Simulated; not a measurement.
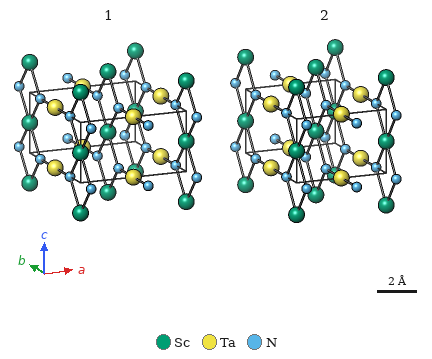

Two geometries of a crystal of ScTaN₂ (a generated structure, set up in Cmmm) (coarse preliminary run), drawn at one scale. One is the start of a relaxation, the other its converged end. The picture is a ball-and-stick view of the conventional cell (2 times the calculation's cell), seen slightly off an axis. Lengths and directions refer to the drawn axes.

These are results of DFT PBE, scalar-relativistic, plane waves, PAW, not measurements. Set-up: plane-wave cutoff 420 eV; k-point mesh 4 × 4 × 6; occupations gaussian; smearing width 0.1 eV; no spin polarisation; cell and atoms relaxed; force threshold 0.04 eV/Å; at most 70 steps.

Q: Which one is relaxed?

A: Structure 1 is the relaxed one. Over 9 accepted moves (12 points after the start) the energy falls by 42.7 meV per atom. Pressure: −0.25 GPa at the start and 0.09 GPa at the end. The line search rejected the trial step at point 2 of the run, counted from 0. At 2 points the geometry stayed and the basis and grid were re-selected for the new cell (energy shift of 10.3 meV per atom at most each time). The largest moves relative to the cell, 0.063 Å, are those of N atoms. Sc and Ta stay in place. The volume changes by +11.4 %, with a 5.000 → 5.895 Å (+17.9 %), b 6.651 → 6.635 Å (−0.2 %), c 3.379 → 3.200 Å (−5.3 %). Near-neighbour distances that change, for instance: Sc–Ta 3.017 → 3.354 Å, Sc–Sc 3.379 → 3.200 Å, Ta–Ta 3.379 → 3.200 Å, N–Ta 2.006 → 1.939 Å. Among the angles between lasting bonds that change: N–Sc–N 76.0° → 81.5°, Sc–N–Sc 104.0° → 98.5°, N–Sc–N 104.0° → 98.5°. The space group stays Cmmm (No. 65).

Limits of the set-up: the k-point mesh may be coarse for a cell with partly filled bands; without a dispersion correction the spacing of layers or molecules that only dispersion holds together is unreliable.

Cost: the PBE cell relaxation behind this (4 atoms in its input) took 33 s on one thread of Arm Neoverse V2, with a peak memory of 0.36 GiB. Command: `dft run input.yaml --threads 1 --pin off --max-ram 2560MiB --backend cpu --events-out ev --progress --plain --runs-dir out`. The host was shared, so the time is rough. The program was a development build.
